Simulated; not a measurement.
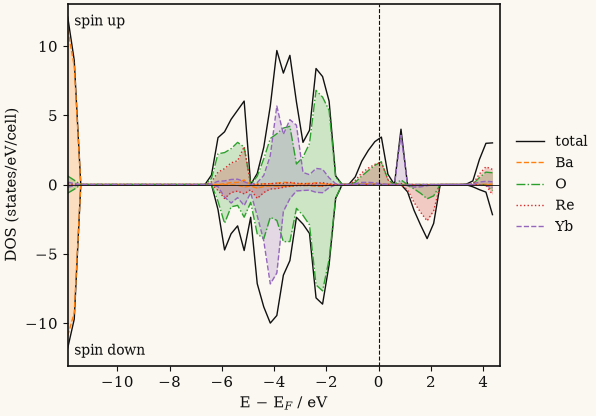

Density of states. Energies are counted from the Fermi level. The partial curves are projected on Löwdin-orthogonalised atomic shells. Spin-down states are drawn negative.

System: Ba2YbReO6, space group Fm-3m (No. 225), 10 atoms in the cell, a structure borrowed from another compound.

```
O Yb Ba Re
1.0
     0.00000    4.17418    4.17418
     4.17418    0.00000    4.17418
     4.17418    4.17418    0.00000
O Yb Ba Re
6 1 2 1
Direct
  0.75000 0.25000 0.25000
  0.25000 0.75000 0.25000
  0.25000 0.75000 0.75000
  0.75000 0.25000 0.75000
  0.25000 0.25000 0.75000
  0.75000 0.75000 0.25000
  0.50000 0.50000 0.50000
  0.25000 0.25000 0.25000
  0.75000 0.75000 0.75000
  0.00000 0.00000 0.00000
```

Computed with an electronic-structure code: DFT with PBE, PAW plane waves, Ueff = 2.2 eV on Re d; Ueff = 4.03 eV on Yb f; intersite V = 0.87 eV between Re d and O p, spin-polarised, 5×5×5 k mesh, 420 eV cutoff, Fermi-Dirac smearing of 0.1 eV.

**What is the density of states at the Fermi level?**

It is a half-metal: only one spin has states at the Fermi level. The density of states at the Fermi level isn't well fixed here: it changes fast, and within 0.3 eV it runs from 1.3 to 3.4 per eV and cell.

**What do the unequal spin channels mean for the moment?**

The two spin channels differ: the cell has a net moment of 1.0 μB, with spin up in the majority. Local moments are larger (3.1 μB in all) and partly cancel.

**How spin-polarised are the states at the Fermi level?**

At the Fermi level spin up gives about 3.3 and spin down about 0 states per eV, a polarisation (up − down)/(up + down) of about 1.0.

**What carries the states at the Fermi level?**

By projected weight, the states within 0.3 eV of the Fermi level are Re (50 %) and O (50 %).

The run may have settled in a state above the lowest, so this need not be the ground state. The structure was built from a prototype or by substitution, so it need not be a known phase. The atoms aren't at rest in this cell (largest force 3.7 eV/Å), so the relaxed material can differ. Some starting moments didn't survive the run. Spin-orbit coupling is left out, which matters for Re and Yb.

Timing: the run behind this (10 atoms in its input) took 8.9 min on 2 threads (processor not recorded). The program was a development build.
